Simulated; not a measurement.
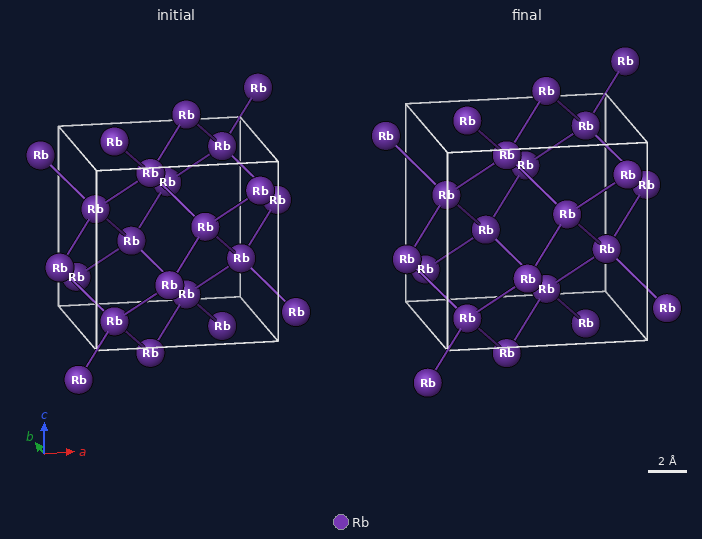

The structure of a crystal of Rb (a generated structure, set up in Fd-3m) before (left) and after (right) a relaxation, at one scale.

Style: ball-and-stick. Shown: the conventional cell (4 times the calculation's cell), slightly off an axis. Lengths and directions refer to the drawn axes.

Phase: diamond.

Theory: DFT, revPBE, plane waves (420 eV) with PAW, scalar-relativistic.

Input
```yaml
crystal:
  lattice:
    - [0.0, 4.8991917204, 4.8991917204]
    - [4.8991917204, 0.0, 4.8991917204]
    - [4.8991917204, 4.8991917204, 0.0]
  atoms:
    - { symbol: Rb, position: [0.125, 0.125, 0.125] }
    - { symbol: Rb, position: [0.875, 0.875, 0.875] }
hamiltonian:
  xc: revpbe
  pseudopotentials:
    kind: paw
    paw:
      Rb: "pseudopotentials/Rb.paw"
basis:
  ecutwfc: 420
  fft_grid_basis: typed
kpoints:
  mp_grid: { grid: [6, 6, 6], shift: [0, 0, 0] }
magnetization:
  spin_polarized: false
scf:
  occupations: { method: fermi_dirac, width: 0.1 }
relax:
  max_steps: 60
  f_tol: 0.01
  cell: {}
```

Describe what moved and what it gained.

Answer. Over 3 accepted moves (4 points after the start) the energy falls by 34.8 meV per atom. All forces vanish by symmetry, so only the cell relaxes. Pressure: 0.35 GPa at the start and 0.00 GPa at the end. The SCF was repeated once at an unchanged geometry on a basis and grid sized afresh for the cell, which shifted the energy by 0.1 meV per atom at most. The atoms keep their places relative to the cell (all moves are under 0.005 Å). The volume changes by +33.1 %, with a = b = c 9.798 → 10.779 Å (+10.0 %). Near-neighbour distances that change, for instance: Rb1–Rb2 4.243 → 4.668 Å. The space group stays Fd-3m (No. 227).

Cost: the revPBE relaxation behind this (2 atoms in its input) took 6 s on 2 threads (processor not recorded). The program was a development build.
